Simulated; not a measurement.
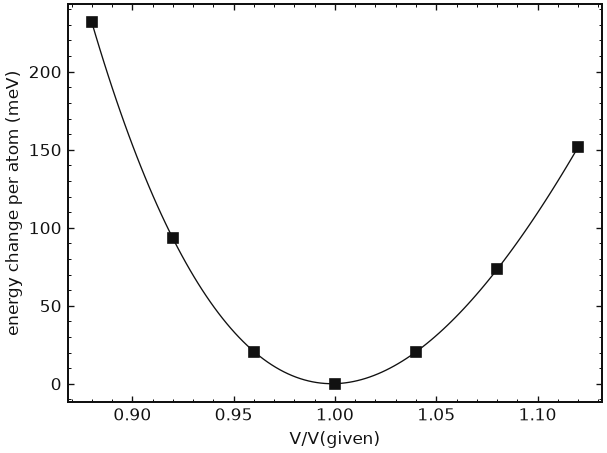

Plotted: energy change per atom against V/V(given) for Ru, space group Fm-3m (No. 225).

Cell as given: a = 2.705 Å, b = 2.705 Å, c = 2.705 Å, α = 60.00°, β = 60.00°, γ = 60.00°; 1 atom.

Method: plane-wave DFT, scalar-relativistic PAW made under PBE with cores redone for the functional, no dispersion; the given relaxed cell is scaled uniformly, energy at zero smearing counts from the unscaled cell, pressure at the given Fermi-Dirac smearing is positive in compression. Level: revPBE, no spin polarisation.

- wave cutoff: 420 eV
- smearing width: 0.1 eV
- k mesh: 16×16×16

V(given) is 14.00 Å³/atom.

### How stiff is the solid, and where is its volume at rest?

A third-order Birch–Murnaghan fit gives V0 = 13.98 Å³/atom, B0 = 294 GPa and B′ = 4.9.

Timing: 7 timed runs behind this (revPBE equation of state) needed 0.94 to 1.3 s of wall time each (median 1 s), on 2 threads of Arm Neoverse V1. The hosts were shared with other jobs. The program was a development build.
